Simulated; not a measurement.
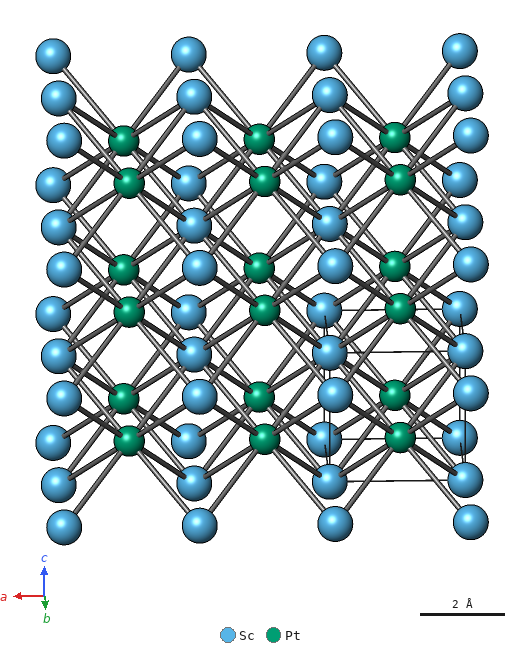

This is solid ScPt (built on the CsCl type). Style: ball-and-stick. Shown: the cell of the calculation, repeated 3 × 2 × 3 with one cell outlined, from a free direction.

Computed with an electronic-structure code, DFT PBEsol, scalar-relativistic, plane waves, PAW. Settings: plane-wave cutoff 420 eV; k-point mesh 10 × 10 × 10; occupations gaussian; smearing width 0.05 eV; no spin polarisation.

Now this is done to it. The cell is strained by +1.0 % along [1 0 1], −1.0 % along [1 0 −1], none along the third axis (volume 0.0 %), the atoms keeping their fractional coordinates. No relaxation follows.

> What is the effect?

It costs 1.1 meV per atom. Pressure: −0.1 GPa before, 0.0 GPa after. The principal stresses (compression positive) are 1.1 GPa along [1 0 −1], −1.2 GPa along [1 0 1], none along the third axis. All forces vanish by symmetry. Among the bonded contacts that change: Pt–Sc 2.825 → 2.806 to 2.844 Å. The space group (tolerance 0.01 Å) goes from Pm-3m (No. 221) to Cmmm (No. 65).

Run times: of two timed runs behind this (PBEsol single point; inputs of 2 atoms), the shorter needed 1.2 s of wall time and the longer 2.8 s, on 4 threads (processor not recorded). The program was a development build.
